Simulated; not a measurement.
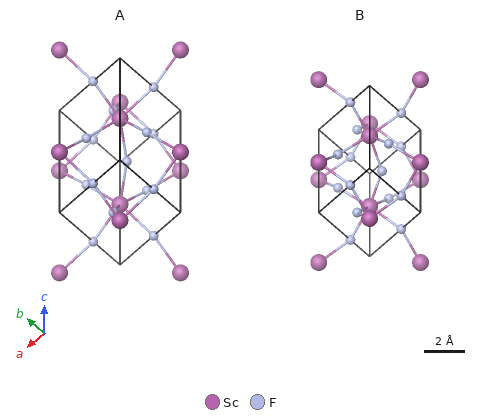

Two geometries of a crystal of ScF$_{3}$ (a generated structure, set up in P6_322) (coarse preliminary run), drawn at one scale. One is the start of a relaxation, the other its converged end. A ball-and-stick model of the cell of the calculation, seen from a free direction.

The calculation used DFT PBE, scalar-relativistic, plane waves, PAW. Settings: plane-wave cutoff 420 eV; k-point mesh 3 × 3 × 4; occupations gaussian; smearing width 0.1 eV; no spin polarisation; cell and atoms relaxed; force threshold 0.04 eV/Å; at most 70 steps.

> Which one is relaxed?

Structure B is the relaxed one. After 7 accepted moves (9 points after the start) the energy has fallen by 687 meV per atom. Largest force component: 0.46 eV/Å at the start, 0.0018 eV/Å at the end. The pressure goes from −15.41 to −0.05 GPa. At 2 points the geometry stayed and the basis and grid were re-selected for the new cell (energy shift of 4.1 meV per atom at most each time). The largest moves relative to the cell, 0.34 Å, are those of F atoms. Sc stays in place. The volume changes by −42.6 %, with a = b 6.195 → 5.211 Å (−15.9 %), c 6.031 → 4.891 Å (−18.9 %). Near-neighbour distances that change, for instance: F–Sc 2.365 → 2.041 Å. Bond angles that change, for instance: Sc–F–Sc 163.0° → 143.6°, F–Sc–F 119.2° → 100.5°, F–Sc–F 151.1° → 168.8°. The space group stays P6_322 (No. 182). The run took 54 s on 1 thread of Arm Neoverse V1, on a shared host, peak memory 0.4 GiB.
